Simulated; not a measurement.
## Single-point calculation, with input and output: In₃AsN₂ (part 2 of 2)

The same run, continued: In₃AsN₂ (I-4m2, 6 atoms in the cell); DFT, PBE with spin-orbit coupling, plane waves, PAW; cutoff 420 eV, 10×10×10 k-mesh, Fermi–Dirac smearing of 0.02 eV. The structure was built on a prototype by a generator; it need not be a known phase. The geometry comes from this level: r2SCAN.

Geometry of the input (Å; fractional positions):
```
-1.9078  1.9078  7.9183
1.9078  -1.9078  7.9183
1.9078  1.9078  -7.9183
N  0.1805  0.1805  0.0000
In 0.7500  0.2500  0.5000
N  0.8195  0.8195  0.0000
In 0.3919  0.8919  0.5000
As 0.5000  0.5000  0.0000
In 0.1081  0.6081  0.5000
```

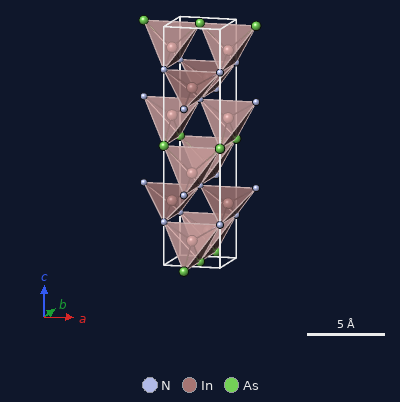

Fig. 1: The input geometry (polyhedral view of the cell 2 times as large as that of the calculation, set on its symmetry axes, seen slightly off an axis; polyhedra are completed across the faces of the cell).

**Output, continued**
```
  k-point 0: bands = ["-25.7348", "-25.7348", "-25.6869", "-25.6869", "-25.0100", "-25.0100", "-24.9935", "-24.9935", "-24.9476", "-24.9476", "-6.1657", "-6.1657", "-5.9680", "-5.9680", "-5.4142", "-5.4142", "-5.4006", "-5.4006", "-5.3256", "-5.3256", "-5.2811", "-5.2811", "-5.0752", "-5.0752", "-4.7683", "-4.7683", "-4.6398", "-4.6398", "-4.5518", "-4.5518", "-4.5085", "-4.5085", "-4.4918", "-4.4918", "-4.4657", "-4.4657", "-4.4582", "-4.4582", "-4.2965", "-4.2965", "-4.2874", "-4.2874", "-2.9065", "-2.9065", "-1.6836", "-1.6836", "3.9443", "3.9443", "5.4392", "5.4392", "6.2046", "6.2046", "6.3165", "6.3165", "7.2866", "7.2866", "7.3376", "7.3376", "8.0683", "8.0683", "8.7172", "8.7172", "9.4421", "9.4421", "9.5730", "9.5730", "11.3461", "11.3461", "12.7648", "12.7648", "12.9059", "12.9059", "13.3937", "13.3937"]
  k-point 1: bands = ["-25.7348", "-25.7348", "-25.6868", "-25.6868", "-25.0100", "-25.0100", "-24.9935", "-24.9935", "-24.9475", "-24.9475", "-6.1937", "-6.1111", "-6.0249", "-5.9345", "-5.4414", "-5.4275", "-5.3906", "-5.3884", "-5.3358", "-5.3262", "-5.2836", "-5.2606", "-5.1512", "-4.9284", "-4.8700", "-4.6737", "-4.6612", "-4.6508", "-4.5581", "-4.5495", "-4.5252", "-4.4936", "-4.4833", "-4.4814", "-4.4614", "-4.4544", "-4.4369", "-4.4178", "-4.3384", "-4.2768", "-4.2491", "-4.1417", "-2.8802", "-2.7910", "-1.5531", "-1.5417", "3.7880", "3.7922", "5.0717", "5.0845", "6.0310", "6.0498", "6.3606", "6.4443", "6.9017", "6.9397", "7.0453", "7.0620", "8.1438", "8.1637", "8.5084", "8.5446", "9.0618", "9.0619", "9.6974", "9.7213", "11.7404", "11.8193", "12.9833", "12.9857", "13.6596", "13.7456", "13.8166", "13.8903"]
  k-point 2: bands = ["-25.7347", "-25.7347", "-25.6866", "-25.6866", "-25.0098", "-25.0098", "-24.9935", "-24.9935", "-24.9472", "-24.9472", "-6.1947", "-6.0850", "-6.0437", "-5.9558", "-5.4743", "-5.4584", "-5.3851", "-5.3636", "-5.3458", "-5.3197", "-5.2585", "-5.2559", "-5.0792", "-5.0246", "-4.7745", "-4.6901", "-4.6377", "-4.6375", "-4.5889", "-4.5427", "-4.5316", "-4.5090", "-4.4859", "-4.4724", "-4.4352", "-4.4240", "-4.3870", "-4.3841", "-4.3591", "-4.2752", "-3.9289", "-3.7820", "-2.7592", "-2.6234", "-1.1898", "-1.1781", "3.5361", "3.5599", "4.4135", "4.4174", "5.4016", "5.4466", "6.1677", "6.2507", "6.2808", "6.2886", "6.9303", "6.9898", "7.8709", "7.9432", "7.9748", "8.0323", "8.3122", "8.3201", "10.5739", "10.5744", "12.6180", "12.7185", "13.1542", "13.1654", "13.4260", "13.5225", "13.9593", "13.9832"]
  k-point 101: bands = ["-25.7348", "-25.7348", "-25.6869", "-25.6869", "-25.0100", "-25.0100", "-24.9935", "-24.9935", "-24.9476", "-24.9476", "-6.1687", "-6.1687", "-5.9628", "-5.9628", "-5.4080", "-5.4080", "-5.4009", "-5.4009", "-5.3574", "-5.3574", "-5.2718", "-5.2718", "-5.0631", "-5.0631", "-4.7664", "-4.7664", "-4.6390", "-4.6390", "-4.5641", "-4.5641", "-4.5251", "-4.5251", "-4.4807", "-4.4807", "-4.4771", "-4.4771", "-4.4479", "-4.4479", "-4.2837", "-4.2837", "-4.1496", "-4.1496", "-3.2596", "-3.2596", "-1.3765", "-1.3765", "3.6658", "3.6658", "6.0990", "6.0990", "6.1430", "6.1430", "6.2115", "6.2115", "6.6587", "6.6587", "7.5152", "7.5152", "7.5593", "7.5593", "9.3004", "9.3004", "9.4210", "9.4210", "10.5910", "10.5910", "10.5915", "10.5915", "12.3365", "12.3365", "12.8611", "12.8611", "14.1284", "14.1284"]
```

**File v_z.tsv**
```
# z_ang	v_es[eV]	v_tot[eV]	b_x[eV]	b_y[eV]	b_z[eV]
# format = dft-planar-average/11
# xc	pbe
# density_cutoff_ev	1680
# datasets	N=:simpson_from_first_knot:soft	In=:simpson_from_first_knot:soft	As=:simpson_from_first_knot:soft
# lattice	-1.907795538	1.907795538	7.918277401
# lattice	1.907795538	-1.907795538	7.918277401
# lattice	1.907795538	1.907795538	-7.918277401
# sites	6
# site	7	0.000000000	0.000000000	2.859222064
# site	49	0.000000000	1.907795538	3.959138701
# site	7	0.000000000	0.000000000	12.977332738
# site	49	1.907795538	-0.000000000	6.206979082
# site	33	0.000000000	0.000000000	7.918277401
# site	49	1.907795538	-0.000000000	1.711298319
0.000000	6.821260e0	-3.000650e0	0.000000e0	0.000000e0	0.000000e0
0.309826	6.846346e0	-2.960557e0	0.000000e0	0.000000e0	0.000000e0
0.619653	6.911030e0	-2.857223e0	0.000000e0	0.000000e0	0.000000e0
0.929479	6.969500e0	-2.750320e0	0.000000e0	0.000000e0	0.000000e0
1.239306	6.909943e0	-2.768994e0	0.000000e0	0.000000e0	0.000000e0
1.549132	6.649938e0	-3.023532e0	0.000000e0	0.000000e0	0.000000e0
1.858959	6.197729e0	-3.539788e0	0.000000e0	0.000000e0	0.000000e0
2.168785	5.601011e0	-4.281363e0	0.000000e0	0.000000e0	0.000000e0
2.478612	4.921535e0	-5.160672e0	0.000000e0	0.000000e0	0.000000e0
2.788438	4.258249e0	-6.039450e0	0.000000e0	0.000000e0	0.000000e0
3.098265	3.686836e0	-6.811593e0	0.000000e0	0.000000e0	0.000000e0
3.408091	3.225163e0	-7.437085e0	0.000000e0	0.000000e0	0.000000e0
3.717918	2.902846e0	-7.871440e0	0.000000e0	0.000000e0	0.000000e0
4.027744	2.741629e0	-8.088225e0	0.000000e0	0.000000e0	0.000000e0
4.337570	2.741629e0	-8.088225e0	0.000000e0	0.000000e0	0.000000e0
4.647397	2.902846e0	-7.871440e0	0.000000e0	0.000000e0	0.000000e0
4.957223	3.225163e0	-7.437085e0	0.000000e0	0.000000e0	0.000000e0
5.267050	3.686836e0	-6.811593e0	0.000000e0	0.000000e0	0.000000e0
5.576876	4.258249e0	-6.039450e0	0.000000e0	0.000000e0	0.000000e0
5.886703	4.921535e0	-5.160672e0	0.000000e0	0.000000e0	0.000000e0
6.196529	5.601011e0	-4.281363e0	0.000000e0	0.000000e0	0.000000e0
6.506356	6.197729e0	-3.539788e0	0.000000e0	0.000000e0	0.000000e0
6.816182	6.649938e0	-3.023532e0	0.000000e0	0.000000e0	0.000000e0
7.126009	6.909943e0	-2.768994e0	0.000000e0	0.000000e0	0.000000e0
7.435835	6.969500e0	-2.750320e0	0.000000e0	0.000000e0	0.000000e0
7.745661	6.911030e0	-2.857223e0	0.000000e0	0.000000e0	0.000000e0
8.055488	6.846346e0	-2.960557e0	0.000000e0	0.000000e0	0.000000e0
```

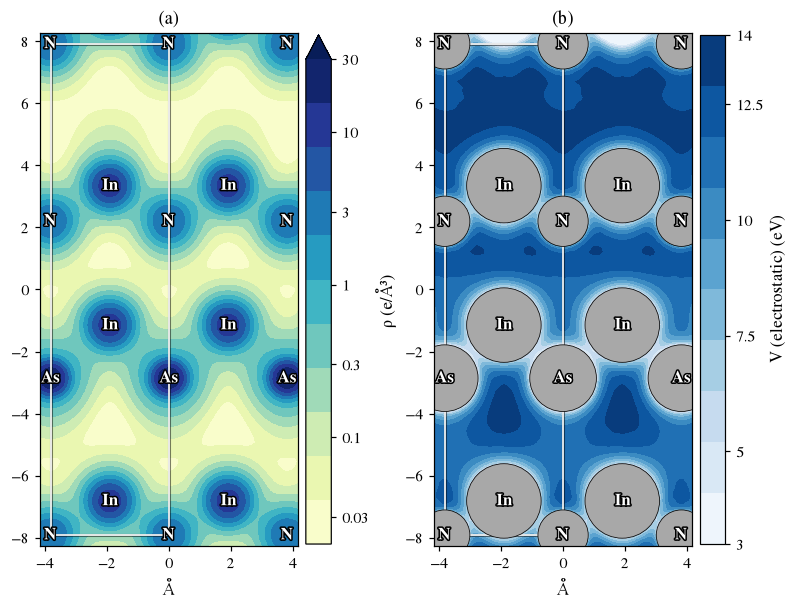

Fig. 2: (a) valence charge density (pseudo); (b) electrostatic potential energy of an electron on the (100) plane of the conventional cell. Grey discs, where drawn, cover atomic cores. The section cuts through N, In and As sites. In–N (2.20 Å): the density is about 0.53 e/Å³ at the midpoint. In–As (2.56 Å): the density is about 0.45 e/Å³ at the midpoint. Away from the nuclei the density in this plane falls to 0.02 e/Å³ at its lowest. Outside the cores the potential energy rises away from the atoms and is highest about 2.2 Å from the nearest atoms; outside the discs it spans about 10 eV, and its zero is arbitrary. The fields are those of the smooth PAW valence density.

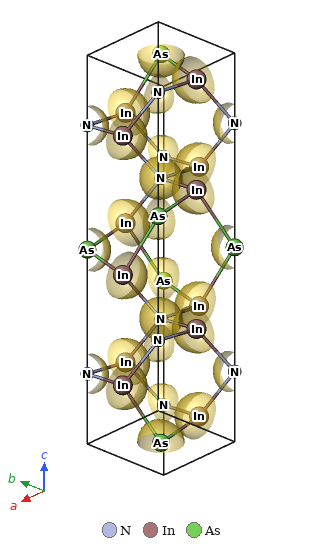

Fig. 3: Isosurface of the valence electron density at 0.8 e/Å³ (yellow), seen at an oblique angle. Sticks mark near contacts. The outline is the cell set on symmetry axes. At this value the density breaks into separate islands; it holds about 70 % of the electrons treated as valence (semicore included). It is pinched off along the In–N (2.20 Å) and In–As (2.56 Å) contacts. On the grid the lowest density along these lines, outside the cores, is 0.53 e/Å³ (In–N, 2.20 Å) and 0.44 e/Å³ (In–As, 2.56 Å).

Time and hardware: the run behind this (6 atoms in its input) took 17 s (wall time) on one NVIDIA H100 GPU, with 2 threads of AMD EPYC 7R13 (Zen 3). The host was shared, and the program was a development build.
